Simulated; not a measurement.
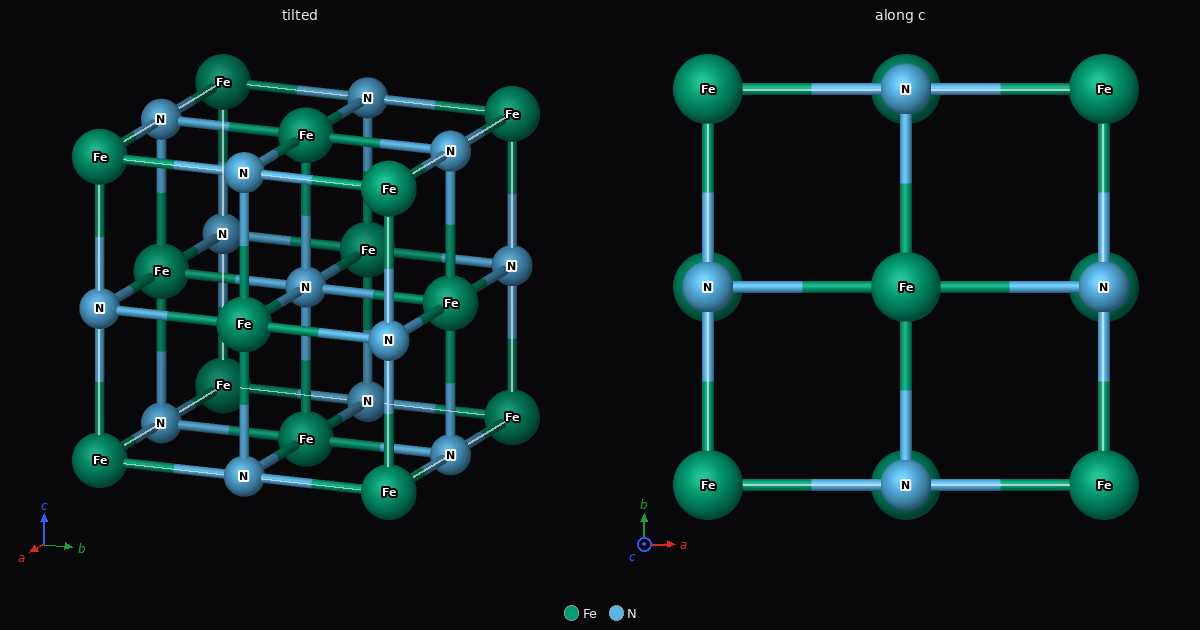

The image is a ball-and-stick drawing of a crystal, viewed slightly off an axis and along the c axis. One conventional unit cell is framed, with atoms on its boundary repeated. Cell: a = 4.19 Å, b = 4.19 Å, c = 4.19 Å, α = 90.00°, β = 90.00°, γ = 90.00°.

Note that this is a generated cell, made by putting these elements into a known structure type (the compound may or may not exist in this form), and that it hasn't been relaxed. The program was used for an electronic-structure calculation on it.

Question: Summary of the structure:

Answer: The solid is FeN. Space group Fm-3m (No. 225), lattice face-centred cubic. This arrangement goes by the name rock salt (NaCl type). Cell content: 4 Fe, 4 N, that is 4 formula units. Each Fe is bonded to six N in an octahedral arrangement at about 2.1 Å. Each N has six Fe in an octahedral arrangement at about 2.1 Å. The bonds build a three-dimensional framework.

Calculation details: DFT, PAW plane waves, PBE; a kinetic-energy cutoff of 420 eV, k-points about 0.37 Å⁻¹ apart, cold smearing of 0.21 eV, collinear spins.

Question: Which atoms carry magnetic moments in this run, and how do they order?

Answer: The state reached is antiferromagnetic. Sizes: Fe 2.5 μB; net moment 0.0 μB in the run's cell of 4 atoms.

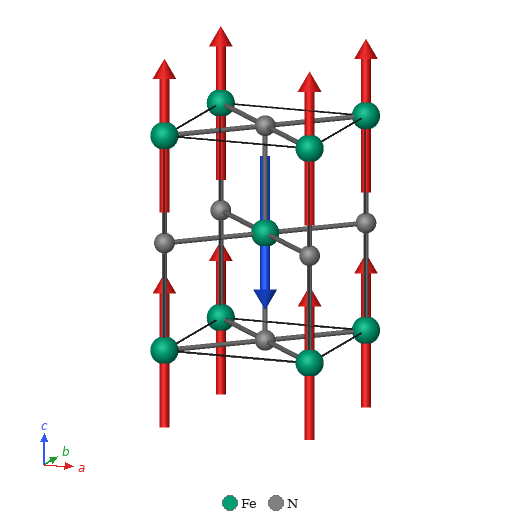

Site moments above 0.25 μB as arrows, small induced ones on non-metal atoms left out (red along the largest or up, blue against, purple across). The run's cell of 4 atoms is drawn in a reduced setting, so axes and origin can differ from the first picture.

Question: What is the band gap, if any?

Answer: No gap: in this calculation bands cross the Fermi level.

Question: Give the Bader charge of each element.

Answer: Fe +1.29 e; N -1.29 e.

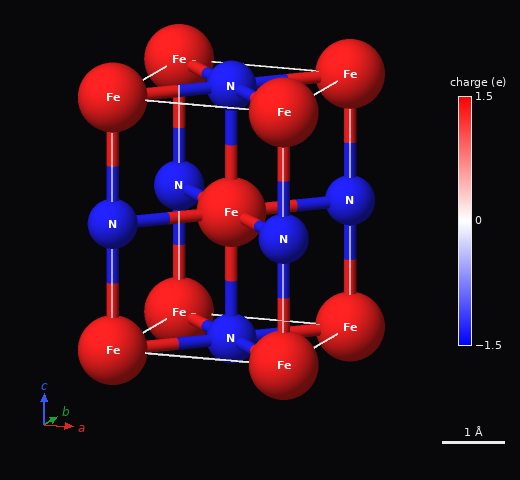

The atoms coloured by those charges. The run's cell of 4 atoms is drawn in a reduced setting, so axes and origin can differ from the first picture.

Question: Is the structure in equilibrium?

Answer: No. All forces vanish to within 0.01 eV/Å. The pressure is -13.8 GPa, so the cell would contract.

The run behind this (4 atoms in its input) took 43 s of wall time on one thread (processor not recorded). The program was a development build.
